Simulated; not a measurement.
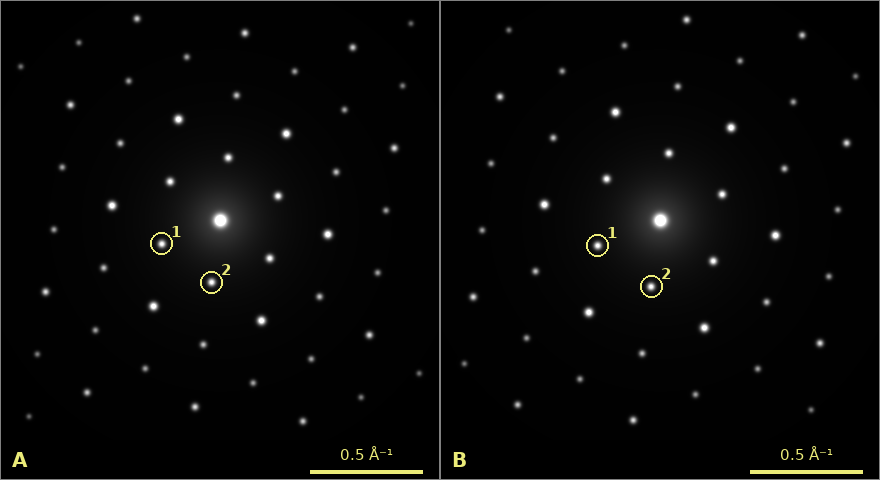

Kinematic electron diffraction patterns (300 kV, B = 0.5 Å², same scale) along [001] of the run's own cell, for the start and the end of one relaxation of ZnNi with DFT PBE, scalar-relativistic, plane waves, PAW. k mesh 12×12×8. The start is a generated model structure, and the relaxation ends in the nearest stationary point of its symmetry, not necessarily the ground state. Spot 1 is 0 -1 0 and spot 2 is 1 -1 0 in both.

Start structure:

```yaml
crystal:
  lattice:
    - [3.82615, 0.00000, 0.00000]
    - [-1.91308, 3.31355, 0.00000]
    - [0.00000, 0.00000, 6.24808]
  atoms:
    - { symbol: Zn, position: [0.00000, 0.00000, 0.00000] }
    - { symbol: Ni, position: [0.00000, 0.00000, 0.37500] }
    - { symbol: Zn, position: [0.33333, 0.66667, 0.50000] }
    - { symbol: Ni, position: [0.33333, 0.66667, 0.87500] }
```

Question: Which pattern belongs to the start structure, and which to the relaxed one?

Answer: B is the start: its cell gives d(1) = 3.314 Å, d(2) = 3.314 Å and an angle of 60.0°. A is the relaxed structure, with d(1) = 3.548 Å (+7.1 %), d(2) = 3.548 Å (+7.1 %) and 60.0°.

Question: Summarise the relaxation behind the change.

Answer: The volume changed by -13.2 % to 17.20 Å³ an atom; with the mean shift removed, the atoms moved by up to 0.30 Å relative to the cell; the space group went from P6_3mc (No. 186) to P6_3/mmc (No. 194); the free energy fell by 340 meV an atom. Relaxed cell: a = 4.097 Å, b = 4.097 Å, c = 4.731 Å, α = 90.00°, β = 90.00°, γ = 120.00°.

A run of the PBE cell relaxation behind this (4 atoms in its input) needed 2.2 min (wall time) on 2 threads of Intel Xeon Platinum 8488C (Sapphire Rapids). The command was `dft run input.yaml --threads 2 --pin off --max-ram 4096MiB --backend cpu --events-out ev --progress --plain --runs-dir out`. The host was shared, and the program was a development build.
